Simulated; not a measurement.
**Geometry relaxation of Cr (part 2 of 2)**

The same run, continued: Cr (2 atoms in the cell); DFT, PBE, PAW with the program's default frozen-core files, scalar-relativistic, spin-polarised; cutoff 420 eV, 19×19×10 k-mesh, Fermi–Dirac smearing of 0.08 eV, collinear spins. Its volume is 0.76 times that of the source entry. It belongs to a series of runs on one base structure; here: shape and atoms relaxed at 0.76 of the volume.

Geometry of the input (Å; fractional positions):
```
2.2703  0.0000  0.0000
-1.1351  1.9661  0.0000
0.0000  0.0000  4.0600
Cr 0.3333  0.6667  0.2500
Cr 0.6667  0.3333  0.7500
```

What the program printed, continued
```
SCF iter   1: F=—  HF=-6753.102817 eV  |F-HF|=—  |Δ(HF+E_count)|=         —  Δρ=1.41e-4 (↑1.05e-4 ↓1.41e-4)  dr2=1.49e-6  dr2_m=1.58e-6  M=-0.000 μB ∫|m|=0.000 μB  β_m=0.65  ethr=4.44e-9  ⟨swp⟩=2.3  Hψ=45129  notcnv=0
preconditioner: auto → none  [metal: Δε(μ)=0.008 eV  Ē_g=6.071 eV  σ=0.080 eV  W_gap=0.02  n_scr=2 (ndim 8)  ℏωp=30.2 eV  f_vac=0.000  D(μ)=2.47/eV (n_scr^D=36)]
SCF iter   2: F=—  HF=-6753.102820 eV  |F-HF|=—  |Δ(HF+E_count)|=   3.28e-6  Δρ=5.89e-5 (↑4.31e-5 ↓5.89e-5)  dr2=1.95e-7  dr2_m=3.03e-7  M=-0.000 μB ∫|m|=0.000 μB  β_m=0.65  ethr=4.44e-9  ⟨swp⟩=2.1  Hψ=13369  notcnv=0
SCF iter   3: F=—  HF=-6753.102821 eV  |F-HF|=—  |Δ(HF+E_count)|=   8.06e-7  Δρ=1.29e-5 (↑1.19e-5 ↓1.29e-5)  dr2=4.65e-8  dr2_m=6.82e-9  M=-0.000 μB ∫|m|=0.000 μB  β_m=0.57  ethr=6.96e-10  ⟨swp⟩=2.0  Hψ=15542  notcnv=0
iter 4 did not close the SCF: its close was put off for a magnetic moment that had not settled (scf_convergence_deferred on its scf_iter line)
SCF iter   4: F=-6753.102821 eV  HF=-6753.102821 eV  |F-HF|=5.11e-9  |Δ(HF+E_count)|=   3.03e-9  Δρ=5.67e-6 (↑4.56e-6 ↓5.67e-6)  dr2=9.19e-9  dr2_m=1.24e-9  M=-0.000 μB ∫|m|=0.000 μB  β_m=0.71  ethr=1.66e-10  ⟨swp⟩=2.0  Hψ=30942  notcnv=0
SCF iter   5: F=-6753.102821 eV  HF=-6753.102821 eV  |F-HF|=8.87e-10  |Δ(HF+E_count)|=  4.83e-10  Δρ=1.70e-6 (↑1.66e-6 ↓1.70e-6)  dr2=1.35e-9  dr2_m=2.80e-11  M=-0.000 μB ∫|m|=0.000 μB  ethr=3.28e-11  ⟨swp⟩=1.3  Hψ=24076  notcnv=0
the starting moments were not kept: the SCF closed with an absolute magnetisation of 5.5e-6 μB, where they sum to 4 μB in size (2 sites). That is at most 0.1 of that sum. Measured as dr2_m measures the in/out step, that magnetisation stands 6.3e-12 eV from none, at or under the dr2_threshold of 2.0e-7 eV: it is no larger than a step whose dr2_m would equal this threshold.
SCF 4 converged in 5 iterations: F = -6753.102821 eV  dr2 = 1.35e-9
relax step   4: F+E_penalty+E_count = -6753.10282107 eV  Δ(F+E_penalty+E_count) = -1.477e-5 eV  max|allowed force component| = 3.585e-17 eV/Å  Δτ_max = 0.0000 Å  P = +111.654 GPa  Ω = 18.122 Å³  energy of the carried Pulay correction = -2.840e-5 eV  fix = [volume]  reactions: volume +111.654 GPa  (5 SCF iters, dr2 threshold 2.00e-7 eV, accepted)
Basis set: ecut = 420 eV, 361 PW (Γ), exchange–correlation on 32×32×54 points (8 copies of the dense FFT grid, shifted against one another)
Initial wavefunctions: pseudopotential atomic-orbital guess (no wavefunctions were taken with the density)
iter 1 solved again at ethr=2.85e-9 eV; its pass at ethr=3.10e-3 eV (dr2=7.98e-7 eV) is discarded
SCF iter   1: F=—  HF=-6753.102837 eV  |F-HF|=—  |Δ(HF+E_count)|=         —  Δρ=1.95e-4 (↑1.95e-4 ↓1.95e-4)  dr2=5.93e-7  dr2_m=3.40e-11  M=-0.000 μB ∫|m|=0.000 μB  β_m=0.65  ethr=2.85e-9  ⟨swp⟩=3.0  Hψ=61467  notcnv=0
SCF iter   2: F=—  HF=-6753.102861 eV  |F-HF|=—  |Δ(HF+E_count)|=   2.39e-5  Δρ=6.82e-5 (↑6.81e-5 ↓6.82e-5)  dr2=7.16e-8  dr2_m=8.57e-12  M=-0.000 μB ∫|m|=0.000 μB  β_m=0.64  ethr=2.12e-9  ⟨swp⟩=1.0  Hψ=9600  notcnv=0
SCF iter   3: F=—  HF=-6753.102864 eV  |F-HF|=—  |Δ(HF+E_count)|=   3.35e-6  Δρ=1.56e-6 (↑1.52e-6 ↓1.56e-6)  dr2=2.12e-10  dr2_m=5.77e-13  M=-0.000 μB ∫|m|=0.000 μB  β_m=0.71  ethr=2.56e-10  ⟨swp⟩=1.0  Hψ=9600  notcnv=0
SCF iter   4: F=—  HF=-6753.102866 eV  |F-HF|=—  |Δ(HF+E_count)|=   2.17e-6  Δρ=5.12e-7 (↑5.12e-7 ↓4.99e-7)  dr2=1.16e-10  dr2_m=8.10e-14  M=-0.000 μB ∫|m|=0.000 μB  β_m=0.63  ethr=1.00e-12  ⟨swp⟩=2.0  Hψ=16689  notcnv=0
SCF iter   5: F=—  HF=-6753.102866 eV  |F-HF|=—  |Δ(HF+E_count)|=  2.74e-10  Δρ=1.93e-7 (↑1.93e-7 ↓1.89e-7)  dr2=9.82e-12  dr2_m=3.89e-14  M=-0.000 μB ∫|m|=0.000 μB  β_m=0.82  ethr=1.00e-12  ⟨swp⟩=2.0  Hψ=12229  notcnv=0
SCF iter   6: F=-6753.102866 eV  HF=-6753.102866 eV  |F-HF|=1.82e-11  |Δ(HF+E_count)|=  3.84e-10  Δρ=2.25e-7 (↑2.25e-7 ↓2.25e-7)  dr2=2.58e-11  dr2_m=6.30e-17  M=-0.000 μB ∫|m|=0.000 μB  ethr=1.00e-12  ⟨swp⟩=2.0  Hψ=24998  notcnv=0
the starting moments were not kept: the SCF closed with an absolute magnetisation of 5.5e-9 μB, where they sum to 4 μB in size (2 sites). That is at most 0.1 of that sum. Measured as dr2_m measures the in/out step, that magnetisation stands 1.0e-17 eV from none, at or under the dr2_threshold of 1.8e-10 eV: it is no larger than a step whose dr2_m would equal this threshold.
SCF 5 converged in 6 iterations: F = -6753.102866 eV  dr2 = 2.58e-11
relax step   5: F+E_penalty+E_count = -6753.10286649 eV  Δ(F+E_penalty+E_count) = -4.542e-5 eV  max|allowed force component| = 3.469e-17 eV/Å  Δτ_max = 0.0000 Å  P = +111.663 GPa  Ω = 18.122 Å³  fix = [volume]  reactions: volume +111.663 GPa  stress off target by 2.15e-2 GPa on what of the cell is left free  SCF on the basis re-selected at this cell (its energy is not comparable with the rows above)  (6 SCF iters)
```

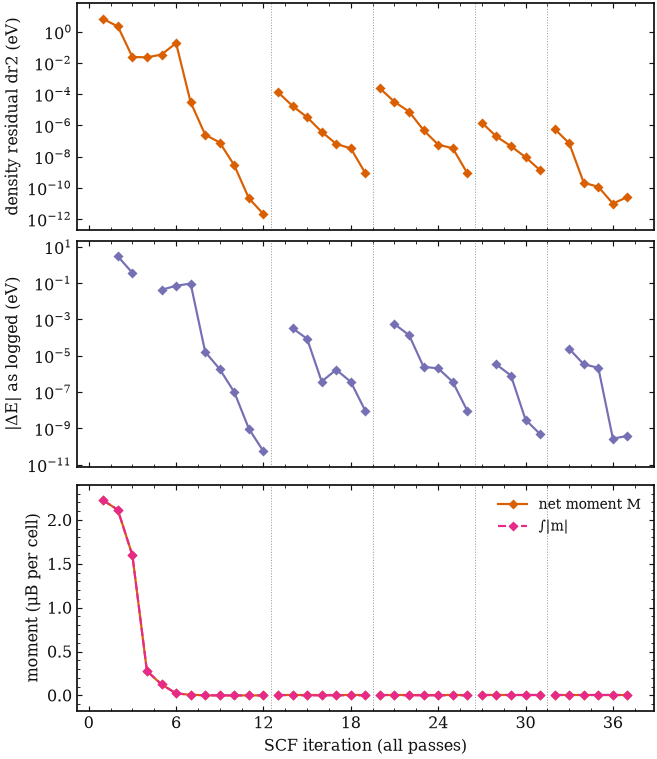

Figure 1. Convergence of the self-consistent field: density residual dr2, size of the energy change and magnetic moment against the SCF iteration. The dotted lines part the SCF passes of the relaxation: geometry steps, rejected trials and re-solves on a re-selected basis. The 5 passes take 5 to 12 iterations each, 37 in all. The net moment goes from 2.2 to 0.0 μB per cell, and ∫|m| falls to zero.

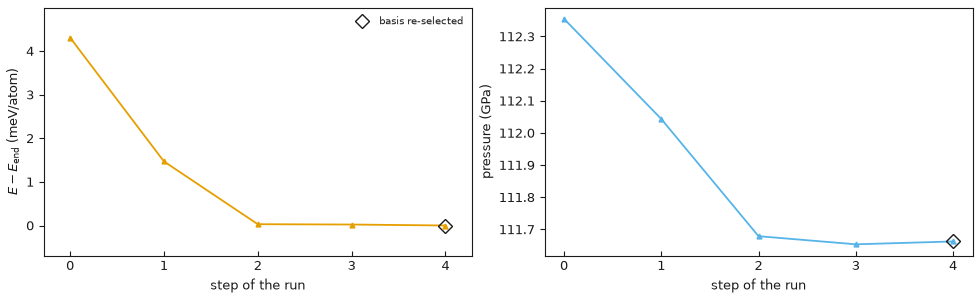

Figure 2. Progress of the relaxation, step by step (the first geometry is step 0 here and step 1 in the log).

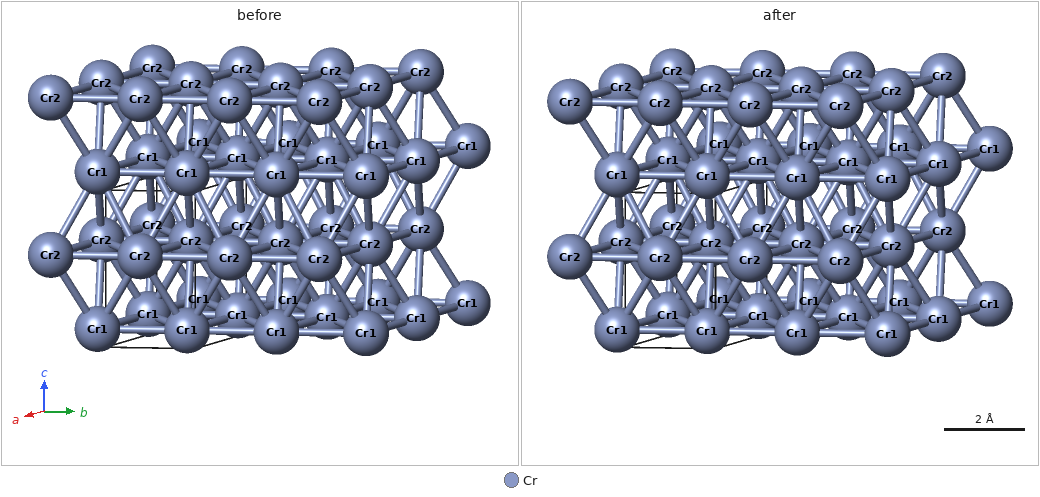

Figure 3. Before (left) and after (right) the relaxation, at one scale (ball-and-stick view of the cell of the calculation, repeated 3 × 4 × 2, seen at an oblique angle). After 3 geometry steps the energy has fallen by 4.3 meV per atom. All forces vanish by symmetry, so only the cell relaxes. The pressure goes from 112.36 to 111.66 GPa. The atoms keep their places relative to the cell (all moves are under 0.005 Å). The drawn cell changes at constant volume: a = b 2.270 → 2.286 Å (+0.7 %), c 4.060 → 4.005 Å (−1.4 %). Among the contacts that change: Cr1–Cr2 2.416 → 2.398 Å, Cr1–Cr1 2.270 → 2.286 Å. The space group stays P6_3/mmc (No. 194). A last SCF at the same geometry on a re-selected plane-wave basis shifts the energy by next to nothing (0.0 meV per atom). (Atoms are counted from 1 in the order of the input.)

```
basis re-selected at this cell: Δ(F+E_penalty+E_count) = -4.542e-5 eV, ΔP = +0.009 GPa vs the last step (what re-selecting the basis moved, of the pressure what is left beyond the Pulay correction that the steps carried, after the strain that the cell walked since its last selection, with what the two solves' SCF thresholds leave and, on support functions, any second-order correction that the steps lacked; it is no measure of the basis error at this ecutwfc). The dense FFT grid was sized anew with the basis: this SCF ran on 16×16×27 points, the steps before it on 16×16×30, so part of this shift can come from that change (see relax.cell in the input reference). This SCF's stress stands 2.15e-2 GPa from its target on what of the cell is left free (relax.cell.stress_tol is 1.50e-1 GPa) and its largest allowed force component is 3.47e-17 eV/Å (relax.f_tol is 5.00e-3 eV/Å): within both
SCF converged after 6 iterations
Magnetization: -0.0000 μB (14.0000 up, 14.0000 down)
Absolute magnetization: 0.0000 μB (∫|ρ↑−ρ↓|, with the PAW one-centre terms)
Spin contamination: 0.0000 ħ² per cell (⟨S²⟩ above its minimum at these occupations)
Per-site moments (μB) at R_I (Å): [(-7.045800201254565e-10, 0.9429068749389724), (-7.045799096194242e-10, 0.9429068749389724)]
Free energy (F): -6753.102866 eV
Harris-Foulkes:  -6753.102866 eV  (|F-HF|=1.82e-11)
Internal energy: -6753.050048 eV  (E = F + TS)
E sigma→0 (E₀):  -6753.076457 eV
Entropy (-TS):   -0.052818 eV (-26.409 meV/atom)
Fermi energy:    25.361150 eV
--- Per-component energies (eV) ---
  E_band       = -119.928446
  E_kinetic    = 706.797694
  E_local      = -1935.766371  (includes V_loc(G=0)·N_el)
  E_nonlocal   = 166.461355
  E_hartree    = 899.365688
  E_xc         = -285.533302
  E_vxc        = -364.858086  (∫ρ·V_xc dr)
  E_paw        = -2397.260021  (= ΣΔE_a)
  E_vpaw       = -491.294773  (= ΣTr[D̂ρ^β])
  E_aug_tail   = 0.000660  (compensation charges beyond the density's cutoff)
  E_ewald      = -3907.115751
  E_smearing   = -0.052818  (= −TS)
  E_closure    = 0.000000  (closes the sum)
  Σ components = -6753.102866   (vs F -6753.102866, Δ=0.00e0)
--- Forces (eV/Å), atoms counted from 1 ---
  atom   1  Cr    -0.00000000    -0.00000000     0.00000000
  atom   2  Cr     0.00000000     0.00000000     0.00000000
  max |Σ_I F_I| component: 9.25e-18 eV/Å
--- Stress (GPa, compression-positive) ---
      111.673311      -0.000000       0.000000
       -0.000000     111.673311       0.000000
        0.000000       0.000000     111.641037
  P = ⅓ Tr σ = 111.6626 GPa (1116.626 kbar)
--- Relaxed structure (4 steps of the walk, 4 accepted, 1 SCFs on fresh bases) ---
  F+E_penalty+E_count = -6753.10286649 eV   max|allowed force component| = 3.469e-17 eV/Å   (the final SCF, on the basis selected at the relaxed cell)
  cell:  # Å, volume = 18.1222 Å³
    - [2.2858348483369033, -2.9065521159528197e-11, 0.0]
    - [-1.14291742414328, 1.9795910475300402, 0.0]
    - [0.0, 0.0, 4.004892608289847]
  atoms:
    - { symbol: Cr, position: [0.33333333333333326, 0.6666666666666667, 0.25] }
    - { symbol: Cr, position: [0.6666666666666666, 0.33333333333333337, 0.75] }
```

Trajectory as extended XYZ (Å, eV, eV/Å), 5 frames, from step=1 to step=5
```
2
Lattice="2.2703 0.0000 0.0000 -1.1351 1.9661 0.0000 0.0000 0.0000 4.0600" Properties=species:S:1:pos:R:3:forces:R:3 step=1 energy=-6753.09425 pressure_GPa=112.36
Cr    0.0000    1.3107    1.0150    0.0000   0.0000   0.0000
Cr    1.1351    0.6554    3.0450    0.0000   0.0000   0.0000
2
Lattice="2.2767 0.0000 0.0000 -1.1383 1.9716 0.0000 0.0000 0.0000 4.0372" Properties=species:S:1:pos:R:3:forces:R:3 step=2 energy=-6753.09993 pressure_GPa=112.04
Cr    0.0000    1.3144    1.0093    0.0000   0.0000   0.0000
Cr    1.1383    0.6572    3.0279    0.0000   0.0000   0.0000
2
Lattice="2.2852 0.0000 0.0000 -1.1426 1.9790 0.0000 0.0000 0.0000 4.0072" Properties=species:S:1:pos:R:3:forces:R:3 step=3 energy=-6753.10281 pressure_GPa=111.68
Cr    0.0000    1.3193    1.0018    0.0000   0.0000   0.0000
Cr    1.1426    0.6597    3.0054    0.0000   0.0000   0.0000
2
Lattice="2.2858 0.0000 0.0000 -1.1429 1.9796 0.0000 0.0000 0.0000 4.0049" Properties=species:S:1:pos:R:3:forces:R:3 step=4 energy=-6753.10282 pressure_GPa=111.65
Cr    0.0000    1.3197    1.0012    0.0000   0.0000   0.0000
Cr    1.1429    0.6599    3.0037    0.0000   0.0000   0.0000
2
Lattice="2.2858 0.0000 0.0000 -1.1429 1.9796 0.0000 0.0000 0.0000 4.0049" Properties=species:S:1:pos:R:3:forces:R:3 step=5 energy=-6753.10287 pressure_GPa=111.66
Cr    0.0000    1.3197    1.0012    0.0000   0.0000   0.0000
Cr    1.1429    0.6599    3.0037    0.0000   0.0000   0.0000
```

Key numbers

```csv
quantity,value
outcome,converged
space group (tolerance 0.01 Å),P6₃/mmc (194)
electrons treated,28
free energy,−6753.1029 eV
Fermi energy,25.361 eV
net moment of the cell,0.00 μB
integrated absolute moment,0.00 μB
pressure,111.66 GPa
final volume,18.12 Å³
largest force (length of the vector) at the end,under 0.001 eV/Å
final cell,"a = 2.286 Å, b = 2.286 Å, c = 4.005 Å, α = 90.00°, β = 90.00°, γ = 120.00°"
hardware,"1 thread of Arm Neoverse V1, 24 GiB of memory available, shared host"
wall time,51 s
peak memory,0.42 GiB
```

Remarks

Warnings of the run: starting moments were lost or changed. The cell is under a pressure of 112 GPa at this level, so it is not at its volume of zero pressure.
